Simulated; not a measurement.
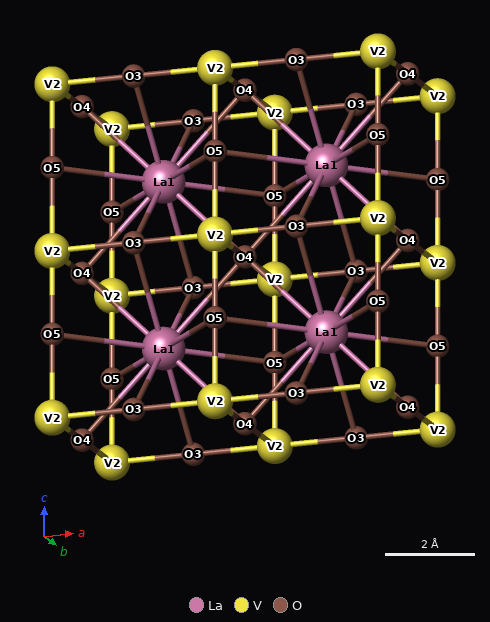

The structure as given in the input (ball-and-stick view of the cell of the calculation, repeated 2 × 1 × 2, seen at an oblique angle; atoms are numbered from 1 in the order of the input).

# Geometry relaxation of LaVO$_{3}$ (part 1 of 2)

System: LaVO$_{3}$ (Pm-3m, 5 atoms in the cell).
Method: DFT with PBE, PAW plane waves, no spin polarisation.

The structure is a generated one, with these elements put on the sites of a known structure type; it need not be a known phase. Figures and captions count atoms from 1; the log counts them from 0 in places.

**The program's output**
```
Warning: checkpoint.read: basis.xc_grid differs: saved 1, current 2 (points along each axis for each point of the dense box; where the key is left out runs that use forces, runs that use the stress, dielectric runs by a finite field, finite-displacement phonons, runs of phonons.displacement_patterns under a GGA or a meta-GGA, phonons by method: dfpt, dielectric runs by the response, runs on support functions, runs on PAW files under a meta-GGA or a hybrid on one, runs at kind: all_electron or under a hybrid on a GGA, runs under a text's formulas of a gradient, and runs on PAW files that evaluate rPW86 or Becke's exchange or LYP's correlation can take a finer level, which can go by the root key accuracy; a number is taken as typed: the saved number, typed, holds this deck to the state's level, where the deck is accepted there); the SCF iterates at this deck's level from the saved density; a trajectory continued from that state goes on on another energy surface; basis.xc_grid: 1, typed and accepted, keeps it on the saved one
La: projections on atomic orbitals take those of the free atom [Kr 4d10] 4f0 5s2 5p6 5d1 6s2, of charge +0.00 (hamiltonian.pseudopotentials.projection_atoms); the dataset's partial waves leave at most 1.9e-5 of an orbital's norm unspanned inside its sphere
Engine: dft, aarch64-unknown-linux-gnu
Pseudopotentials: kind: paw
Pseudopotential: La, paw, valence charge 11, recommended cutoff 420 eV (normal), La.paw
Pseudopotential: V, paw, valence charge 13, recommended cutoff 420 eV (normal), V.paw
Pseudopotential: O, paw, valence charge 6, recommended cutoff 420 eV (normal), O.paw
Functional definition: PBE
  parameter kappa = 0.804
  parameter beta = 0.06672455060314922
  exchange = pbe_x(kappa = kappa, mu = beta*pi^2/3)
  correlation = pbe_c(beta = beta)
Crystal: 5 atoms, lattice volume = 59.225 Å³
Basis set: ecut = 420 eV, 1189 PW (Γ), exchange–correlation on 54×54×54 points (8 copies of the dense FFT grid, shifted against one another)
Bands: 26, of which v1, the nominal top of the filled ones, is band 21 counted from 1 (20 counted from 0)
Symmetry: 48 space group operations
Space group: Pm-3m (ITA 221), of the structure as read, at distance tolerance 1.2e-3 Å
k-points: 35 of 729
Non-local potential: La, projectors of the file, l = 0: 3, l = 1: 2, l = 2: 2, l = 3: 3
Non-local potential: V, projectors of the file, l = 0: 3, l = 1: 2, l = 2: 3, l = 3: 1
Non-local potential: O, projectors of the file, l = 0: 2, l = 1: 2, l = 2: 1
PAW form: soft (Blöchl's): semilocal exchange-correlation on the pseudo side does not see the compensation charge
PAW one-centre angular grid: La, 590 points (default); XC on 64 Gauss nodes
PAW one-centre angular grid: V, 590 points (default); XC on 64 Gauss nodes
PAW one-centre angular grid: O, 110 points (default); XC on 64 Gauss nodes
Initial density: read from a saved state, or passed on in memory by an earlier SCF of this step, an earlier step, the calling program or the single point that the run made first
Initial wavefunctions: pseudopotential atomic-orbital guess
Functional: x = pbe(κ = 0.804, μ = 0.2195149727645171), c = pbe(β = 0.06672455060314922)
iter 1 solved again at ethr=3.24e-7 eV; its pass at ethr=3.10e-3 eV (dr2=1.36e-4 eV) is discarded
SCF iter   1: F=—  HF=-10871.633332 eV  |F-HF|=—  |Δ(HF+E_count)|=         —  Δρ=7.18e-4  dr2=8.58e-5  ethr=3.24e-7  ⟨swp⟩=3.5  Hψ=6133  notcnv=0
preconditioner: auto → Kerker (q_TF=auto, 2.576 Å⁻¹)  [metal: Δε(μ)=0.063 eV  Ē_g=11.192 eV  σ=0.234 eV  W_gap=0.19  n_scr=18 (ndim 8)  ℏωp=27.3 eV  f_vac=0.000  D(μ)=2.31/eV (n_scr^D=18)]
SCF iter   2: F=—  HF=-10871.634912 eV  |F-HF|=—  |Δ(HF+E_count)|=   1.58e-3  S|Δr|=    0.00e0  Δρ=3.54e-4  dr2=1.41e-5  ethr=2.04e-7  ⟨swp⟩=2.1  Hψ=1439  notcnv=0
SCF iter   3: F=—  HF=-10871.635025 eV  |F-HF|=—  |Δ(HF+E_count)|=   1.13e-4  S|Δr|=    0.00e0  Δρ=1.27e-4  dr2=4.66e-6  ethr=3.36e-8  ⟨swp⟩=2.0  Hψ=1641  notcnv=0
SCF iter   4: F=—  HF=-10871.635034 eV  |F-HF|=—  |Δ(HF+E_count)|=   9.09e-6  S|Δr|=    0.00e0  Δρ=4.80e-5  dr2=6.28e-7  ethr=1.11e-8  ⟨swp⟩=2.2  Hψ=1436  notcnv=0
SCF iter   5: F=—  HF=-10871.635035 eV  |F-HF|=—  |Δ(HF+E_count)|=   1.35e-6  S|Δr|=    0.00e0  Δρ=1.65e-5  dr2=1.12e-7  ethr=1.50e-9  ⟨swp⟩=2.1  Hψ=1453  notcnv=0
SCF iter   6: F=-10871.635035 eV  HF=-10871.635035 eV  |F-HF|=4.06e-9  |Δ(HF+E_count)|=   2.63e-8  S|Δr|=    0.00e0  Δρ=6.50e-6  dr2=2.47e-8  ethr=2.38e-10  ⟨swp⟩=9.6  Hψ=6645  notcnv=0
SCF 1 converged in 6 iterations: F = -10871.635035 eV  dr2 = 2.47e-8
  greatest PAW one-centre occupation: 1.000 electrons in one spin orbital (limit 2), on the V atom at site 1 (counted from 0), in its partial waves of l = 0
relax step   1: F+E_penalty+E_count = -10871.63503532 eV  Δ(F+E_penalty+E_count) = +0.000e0 eV  max|allowed force component| = 8.783e-30 eV/Å  Δτ_max = 0.0000 Å  P = -1.758 GPa  Ω = 59.225 Å³  (6 SCF iters, dr2 threshold 1.00e-7 eV, accepted)
Crystal: 5 atoms, lattice volume = 58.720 Å³
Initial density: handed on by an earlier stage of this run
Initial wavefunctions: those handed on with the density
iter 1 solved again at ethr=6.42e-7 eV; its pass at ethr=3.10e-3 eV (dr2=2.70e-4 eV) is discarded
SCF iter   1: F=—  HF=-10871.638741 eV  |F-HF|=—  |Δ(HF+E_count)|=         —  Δρ=7.74e-4  dr2=2.24e-4  ethr=6.42e-7  ⟨swp⟩=2.1  Hψ=5764  notcnv=0
preconditioner: auto → Kerker (q_TF=auto, 2.580 Å⁻¹)  [metal: Δε(μ)=0.064 eV  Ē_g=11.247 eV  σ=0.234 eV  W_gap=0.19  n_scr=18 (ndim 8)  ℏωp=27.4 eV  f_vac=0.000  D(μ)=2.28/eV (n_scr^D=18)]
SCF iter   2: F=—  HF=-10871.639949 eV  |F-HF|=—  |Δ(HF+E_count)|=   1.21e-3  S|Δr|=    0.00e0  Δρ=2.92e-4  dr2=4.23e-5  ethr=5.33e-7  ⟨swp⟩=2.0  Hψ=1468  notcnv=0
SCF iter   3: F=—  HF=-10871.639949 eV  |F-HF|=—  |Δ(HF+E_count)|=   1.61e-7  S|Δr|=    0.00e0  Δρ=1.60e-4  dr2=1.11e-5  ethr=1.01e-7  ⟨swp⟩=2.1  Hψ=1272  notcnv=0
SCF iter   4: F=—  HF=-10871.639950 eV  |F-HF|=—  |Δ(HF+E_count)|=   1.20e-6  S|Δr|=    0.00e0  Δρ=7.98e-5  dr2=4.38e-6  ethr=2.65e-8  ⟨swp⟩=2.4  Hψ=1518  notcnv=0
SCF iter   5: F=-10871.639951 eV  HF=-10871.639951 eV  |F-HF|=2.17e-7  |Δ(HF+E_count)|=   4.08e-7  S|Δr|=    0.00e0  Δρ=2.61e-5  dr2=2.72e-7  ethr=1.19e-9  ⟨swp⟩=7.7  Hψ=7087  notcnv=0
SCF 2 converged in 5 iterations: F = -10871.639951 eV  dr2 = 2.72e-7
relax step   2: F+E_penalty+E_count = -10871.63995103 eV  Δ(F+E_penalty+E_count) = -4.916e-3 eV  max|allowed force component| = 1.767e-29 eV/Å  Δτ_max = 0.0000 Å  P = -0.066 GPa  Ω = 58.720 Å³  energy of the carried Pulay correction = +2.024e-3 eV  (5 SCF iters, dr2 threshold 5.00e-7 eV, accepted)
Crystal: 5 atoms, lattice volume = 58.700 Å³
iter 1 solved again at ethr=2.69e-9 eV; its pass at ethr=3.10e-3 eV (dr2=1.13e-6 eV) is discarded
SCF iter   1: F=—  HF=-10871.638785 eV  |F-HF|=—  |Δ(HF+E_count)|=         —  Δρ=4.54e-5  dr2=8.35e-7  ethr=2.69e-9  ⟨swp⟩=2.1  Hψ=5707  notcnv=0
preconditioner: auto → Kerker (q_TF=auto, 2.580 Å⁻¹)  [metal: Δε(μ)=0.065 eV  Ē_g=11.246 eV  σ=0.234 eV  W_gap=0.19  n_scr=18 (ndim 8)  ℏωp=27.4 eV  f_vac=0.000  D(μ)=2.28/eV (n_scr^D=18)]
SCF iter   2: F=—  HF=-10871.640033 eV  |F-HF|=—  |Δ(HF+E_count)|=   1.25e-3  S|Δr|=    0.00e0  Δρ=3.53e-5  dr2=6.27e-7  ethr=1.99e-9  ⟨swp⟩=2.8  Hψ=1756  notcnv=0
SCF iter   3: F=—  HF=-10871.640033 eV  |F-HF|=—  |Δ(HF+E_count)|=   6.27e-8  S|Δr|=    0.00e0  Δρ=2.01e-5  dr2=2.31e-7  ethr=1.49e-9  ⟨swp⟩=2.0  Hψ=1291  notcnv=0
SCF iter   4: F=—  HF=-10871.640033 eV  |F-HF|=—  |Δ(HF+E_count)|=   5.30e-8  S|Δr|=    0.00e0  Δρ=8.03e-6  dr2=3.55e-8  ethr=5.50e-10  ⟨swp⟩=2.2  Hψ=1265  notcnv=0
SCF iter   5: F=—  HF=-10871.640033 eV  |F-HF|=—  |Δ(HF+E_count)|=   2.43e-8  S|Δr|=    0.00e0  Δρ=5.59e-6  dr2=2.08e-8  ethr=8.44e-11  ⟨swp⟩=2.0  Hψ=1434  notcnv=0
SCF iter   6: F=-10871.640033 eV  HF=-10871.640033 eV  |F-HF|=4.41e-9  |Δ(HF+E_count)|=  9.86e-10  S|Δr|=    0.00e0  Δρ=4.37e-6  dr2=8.29e-9  ethr=2.58e-11  ⟨swp⟩=5.9  Hψ=5431  notcnv=0
SCF 3 converged in 6 iterations: F = -10871.640033 eV  dr2 = 8.29e-9
relax step   3: F+E_penalty+E_count = -10871.64003344 eV  Δ(F+E_penalty+E_count) = -8.241e-5 eV  max|allowed force component| = 1.125e-29 eV/Å  Δτ_max = 0.0000 Å  P = +0.001 GPa  Ω = 58.700 Å³  energy of the carried Pulay correction = +2.102e-3 eV  (6 SCF iters, dr2 threshold 1.08e-8 eV, accepted)
Initial wavefunctions: pseudopotential atomic-orbital guess (no wavefunctions were taken with the density)
iter 1 solved again at ethr=6.02e-8 eV; its pass at ethr=3.10e-3 eV (dr2=2.53e-5 eV) is discarded
SCF iter   1: F=—  HF=-10871.636761 eV  |F-HF|=—  |Δ(HF+E_count)|=         —  Δρ=9.44e-5  dr2=1.52e-6  ethr=6.02e-8  ⟨swp⟩=4.3  Hψ=6734  notcnv=0
SCF iter   2: F=—  HF=-10871.638003 eV  |F-HF|=—  |Δ(HF+E_count)|=   1.24e-3  S|Δr|=    0.00e0  Δρ=5.81e-5  dr2=1.47e-6  ethr=3.62e-9  ⟨swp⟩=2.7  Hψ=1795  notcnv=0
SCF iter   3: F=—  HF=-10871.638003 eV  |F-HF|=—  |Δ(HF+E_count)|=   1.03e-7  S|Δr|=    0.00e0  Δρ=3.09e-5  dr2=1.55e-7  ethr=3.50e-9  ⟨swp⟩=2.0  Hψ=1173  notcnv=0
SCF iter   4: F=—  HF=-10871.638003 eV  |F-HF|=—  |Δ(HF+E_count)|=   1.12e-7  S|Δr|=    0.00e0  Δρ=8.76e-6  dr2=2.33e-8  ethr=3.70e-10  ⟨swp⟩=2.0  Hψ=1388  notcnv=0
SCF iter   5: F=—  HF=-10871.638003 eV  |F-HF|=—  |Δ(HF+E_count)|=   1.05e-9  S|Δr|=    0.00e0  Δρ=4.32e-6  dr2=1.06e-8  ethr=5.56e-11  ⟨swp⟩=2.1  Hψ=1502  notcnv=0
SCF iter   6: F=—  HF=-10871.638003 eV  |F-HF|=—  |Δ(HF+E_count)|=  7.82e-10  S|Δr|=    0.00e0  Δρ=1.90e-6  dr2=1.90e-9  ethr=2.52e-11  ⟨swp⟩=2.0  Hψ=1051  notcnv=0
SCF iter   7: F=-10871.638003 eV  HF=-10871.638003 eV  |F-HF|=9.09e-12  |Δ(HF+E_count)|=  8.91e-11  S|Δr|=    0.00e0  Δρ=2.68e-7  dr2=2.90e-11  ethr=1.00e-12  ⟨swp⟩=5.1  Hψ=5239  notcnv=0
SCF 4 converged in 7 iterations: F = -10871.638003 eV  dr2 = 2.90e-11
relax step   4: F+E_penalty+E_count = -10871.63800308 eV  Δ(F+E_penalty+E_count) = +2.030e-3 eV  max|allowed force component| = 7.915e-30 eV/Å  Δτ_max = 0.0000 Å  P = -0.062 GPa  Ω = 58.700 Å³  stress off target by 6.20e-2 GPa  SCF on the basis re-selected at this cell (its energy is not comparable with the rows above)  (7 SCF iters)
basis re-selected at this cell: Δ(F+E_penalty+E_count) = +2.030e-3 eV, ΔP = -0.063 GPa vs the last step (what re-selecting the basis moved, of the pressure what is left beyond the Pulay correction that the steps carried, after the strain that the cell walked since its last selection, with what the two solves' SCF thresholds leave and, on support functions, any second-order correction that the steps lacked; it is no measure of the basis error at this ecutwfc). This SCF's stress stands 6.20e-2 GPa from its target on what of the cell is left free (relax.cell.stress_tol is 5.00e-2 GPa) and its largest allowed force component is 7.91e-30 eV/Å (relax.f_tol is 3.00e-2 eV/Å): not within both, so this SCF does not close the relaxation
Crystal: 5 atoms, lattice volume = 58.682 Å³
iter 1 solved again at ethr=1.53e-9 eV; its pass at ethr=3.10e-3 eV (dr2=6.42e-7 eV) is discarded
SCF iter   1: F=—  HF=-10871.636837 eV  |F-HF|=—  |Δ(HF+E_count)|=         —  Δρ=3.21e-5  dr2=3.43e-7  ethr=1.53e-9  ⟨swp⟩=2.1  Hψ=5720  notcnv=0
preconditioner: auto → Kerker (q_TF=auto, 2.580 Å⁻¹)  [metal: Δε(μ)=0.065 eV  Ē_g=11.248 eV  σ=0.234 eV  W_gap=0.19  n_scr=18 (ndim 8)  ℏωp=27.4 eV  f_vac=0.000  D(μ)=2.27/eV (n_scr^D=18)]
SCF iter   2: F=—  HF=-10871.638079 eV  |F-HF|=—  |Δ(HF+E_count)|=   1.24e-3  S|Δr|=    0.00e0  Δρ=3.20e-5  dr2=4.52e-7  ethr=8.16e-10  ⟨swp⟩=2.9  Hψ=1817  notcnv=0
SCF iter   3: F=—  HF=-10871.638079 eV  |F-HF|=—  |Δ(HF+E_count)|=   5.83e-8  S|Δr|=    0.00e0  Δρ=1.45e-5  dr2=4.73e-8  ethr=8.16e-10  ⟨swp⟩=2.1  Hψ=1281  notcnv=0
SCF iter   4: F=-10871.638079 eV  HF=-10871.638079 eV  |F-HF|=1.22e-10  |Δ(HF+E_count)|=   9.16e-9  S|Δr|=    0.00e0  Δρ=4.92e-6  dr2=7.68e-9  ethr=2.29e-11  ⟨swp⟩=6.2  Hψ=5947  notcnv=0
SCF 5 converged in 4 iterations: F = -10871.638079 eV  dr2 = 7.68e-9
relax step   5: F+E_penalty+E_count = -10871.63807912 eV  Δ(F+E_penalty+E_count) = -7.604e-5 eV  max|allowed force component| = 1.551e-29 eV/Å  Δτ_max = 0.0000 Å  P = -0.001 GPa  Ω = 58.682 Å³  energy of the carried Pulay correction = +7.249e-5 eV  (4 SCF iters, dr2 threshold 9.61e-9 eV, accepted)
iter 1 solved again at ethr=6.15e-8 eV; its pass at ethr=3.10e-3 eV (dr2=2.58e-5 eV) is discarded
SCF iter   1: F=—  HF=-10871.636694 eV  |F-HF|=—  |Δ(HF+E_count)|=         —  Δρ=3.70e-5  dr2=5.19e-7  ethr=6.15e-8  ⟨swp⟩=4.3  Hψ=6669  notcnv=0
preconditioner: auto → Kerker (q_TF=auto, 2.580 Å⁻¹)  [metal: Δε(μ)=0.065 eV  Ē_g=11.247 eV  σ=0.234 eV  W_gap=0.19  n_scr=18 (ndim 8)  ℏωp=27.4 eV  f_vac=0.000  D(μ)=2.27/eV (n_scr^D=18)]
SCF iter   2: F=—  HF=-10871.637931 eV  |F-HF|=—  |Δ(HF+E_count)|=   1.24e-3  S|Δr|=    0.00e0  Δρ=3.55e-5  dr2=6.73e-7  ethr=1.24e-9  ⟨swp⟩=2.8  Hψ=1944  notcnv=0
SCF iter   3: F=—  HF=-10871.637931 eV  |F-HF|=—  |Δ(HF+E_count)|=   8.44e-8  S|Δr|=    0.00e0  Δρ=1.65e-5  dr2=1.03e-7  ethr=1.24e-9  ⟨swp⟩=2.0  Hψ=1168  notcnv=0
SCF iter   4: F=—  HF=-10871.637931 eV  |F-HF|=—  |Δ(HF+E_count)|=   2.99e-9  S|Δr|=    0.00e0  Δρ=1.12e-5  dr2=4.33e-8  ethr=2.45e-10  ⟨swp⟩=1.1  Hψ=913  notcnv=0
SCF iter   5: F=—  HF=-10871.637931 eV  |F-HF|=—  |Δ(HF+E_count)|=   2.28e-9  S|Δr|=    0.00e0  Δρ=2.34e-6  dr2=2.20e-9  ethr=1.03e-10  ⟨swp⟩=2.0  Hψ=1230  notcnv=0
SCF iter   6: F=—  HF=-10871.637931 eV  |F-HF|=—  |Δ(HF+E_count)|=  1.13e-10  S|Δr|=    0.00e0  Δρ=6.15e-7  dr2=1.67e-10  ethr=5.24e-12  ⟨swp⟩=2.0  Hψ=1542  notcnv=0
SCF iter   7: F=—  HF=-10871.637931 eV  |F-HF|=—  |Δ(HF+E_count)|=  2.18e-11  S|Δr|=    0.00e0  Δρ=6.10e-7  dr2=1.60e-10  ethr=1.00e-12  ⟨swp⟩=6.0  Hψ=4466  notcnv=0
SCF iter   8: F=—  HF=-10871.637931 eV  |F-HF|=—  |Δ(HF+E_count)|=  3.64e-12  S|Δr|=    0.00e0  Δρ=3.99e-7  dr2=5.22e-11  ethr=1.00e-12  ⟨swp⟩=4.5  Hψ=4146  notcnv=0
SCF iter   9: F=-10871.637931 eV  HF=-10871.637931 eV  |F-HF|=5.46e-12  |Δ(HF+E_count)|=    0.00e0  S|Δr|=    0.00e0  Δρ=2.03e-7  dr2=1.58e-11  ethr=1.00e-12  ⟨swp⟩=5.3  Hψ=3651  notcnv=0
SCF 6 converged in 9 iterations: F = -10871.637931 eV  dr2 = 1.58e-11
relax step   6: F+E_penalty+E_count = -10871.63793060 eV  Δ(F+E_penalty+E_count) = +1.485e-4 eV  max|allowed force component| = 1.066e-29 eV/Å  Δτ_max = 0.0000 Å  P = -0.002 GPa  Ω = 58.682 Å³  stress off target by 2.26e-3 GPa  SCF on the basis re-selected at this cell (its energy is not comparable with the rows above)  (9 SCF iters)
```

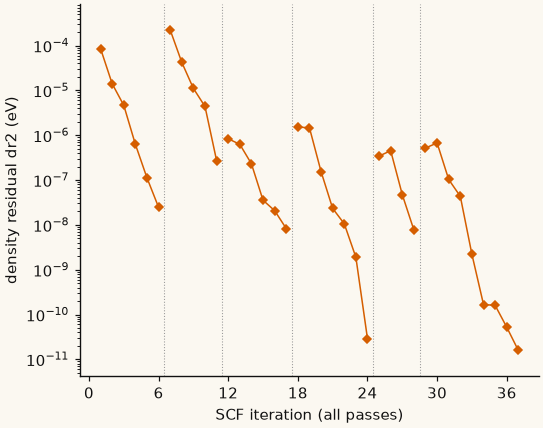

Convergence of the self-consistent field: density residual dr2 against the SCF iteration. The dotted lines part the SCF passes of the relaxation: geometry steps, rejected trials and re-solves on a re-selected basis. The 6 passes take 4 to 9 iterations each, 37 in all.

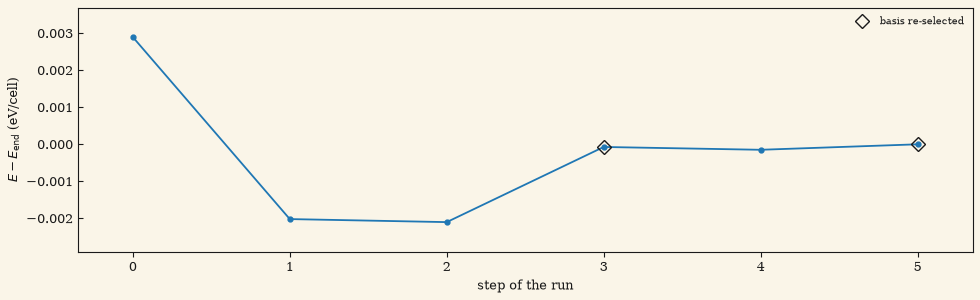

Progress of the relaxation, step by step (the first geometry is step 0 here and step 1 in the log). No atom moves by more than 0.005 Å relative to the cell. Cell: a = b = c 3.898 → 3.886 Å (−0.3 %). Volume −0.9 %. Among the contacts that change: La1–O3 2.756 → 2.748 Å, V2–O3 1.949 → 1.943 Å. The space group stays Pm-3m (No. 221). Over 3 geometry steps the energy falls by 3.0 meV per cell of the calculation. All forces vanish by symmetry, so only the cell relaxes. The pressure goes from −1.76 to 0.00 GPa. The energy change given includes the shifts at the re-selections in mid-walk, which come without any move. A last SCF at the same geometry on a re-selected plane-wave basis shifts the energy by +0.1 meV per cell of the calculation. (Atoms are counted from 1 in the order of the input.)

Run time: the run behind this (5 atoms in its input) took 26 s of wall time on 2 threads of Arm Neoverse V2. Launch command: `dft run input.yaml --threads 2 --pin off --max-ram 3584MiB --backend cpu --events-out ev --progress --plain --runs-dir out`. The host was shared, and the program was a development build.
